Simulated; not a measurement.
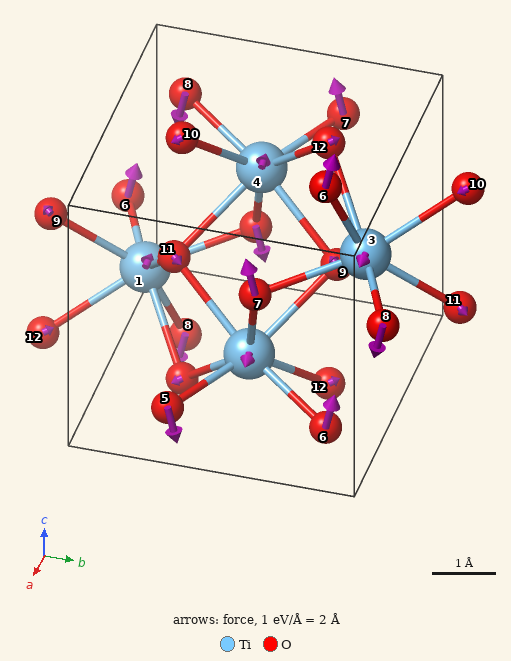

Starting geometry of a crystal of TiO$_{2}$ (a generated structure, set up in P2_1/c) with the computed forces as purple arrows. A ball-and-stick model of the cell of the calculation, seen from a free direction.

Computed with DFT, PBE, plane-wave PAW, default files, scalar-relativistic. (plane-wave cutoff 420 eV; k-point mesh 7 × 6 × 7; occupations fermi dirac; smearing width 0.02 eV; no spin polarisation; atoms relaxed in a fixed cell; force threshold 0.02 eV/Å; at most 60 steps)

Question: Is this structure relaxed? If not, where do the atoms go?

Answer: It isn't relaxed: the largest force vector, on O atoms, is 0.34 eV/Å. The final displacements follow the starting forces only in part (cosine between the two patterns 0.82). The energy falls by 49.9 meV per cell of the calculation in 4 accepted moves (5 points after the start). The largest force component goes from 0.33 to 0.0073 eV/Å. 1 step only repeated the SCF at the same geometry. The largest moves, 0.074 Å, are those of O atoms. By element the largest moves are O 0.074 Å, Ti 0.013 Å. The cell stays as it was. Near-neighbour distances that change, for instance: O–Ti 1.988 → 2.021 Å, Ti–Ti 3.000 → 2.982 Å, O–Ti 1.895 → 1.911 Å, O–Ti 2.018 → 2.034 Å. The space group stays P2_1/c (No. 14). Cost: 12 s on 4 threads of AMD EPYC 9R45 (Zen 5), on a shared host, peak memory 0.89 GiB.
